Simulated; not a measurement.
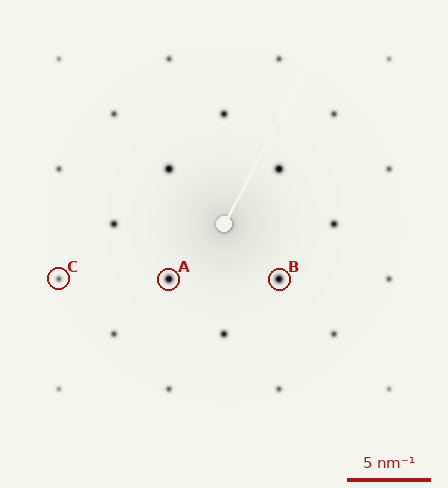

The pattern is a kinematic simulation for 200 kV electrons (no multiple scattering; isotropic B = 1 Å²). The zone axis points towards the electron source and the pattern is seen from the source side.

Crystal: Rh, space group Im-3m (No. 229), a = 3.016 Å. Structure: the input geometry of an electronic-structure calculation (not necessarily at equilibrium); the starting structure was generated, so it need not be a known form of this composition.

Spot A is indexed -1 -1 0 and spot B 1 -1 0.

> Index the other marked spot.

C = 2A − B = -3 -1 0 (d = 0.954 Å).

> Give [uvw].

The cross product of A and B is parallel to [001]; every spot obeys hu + kv + lw = 0.

> What are the spacings of A and B and the angle between them?

d(A) = 2.133 Å, d(B) = 2.133 Å, and the angle is 90.0°.

The PBE single point behind this needed 0.51 s of wall time on 4 threads (processor not recorded). The program was a development build.
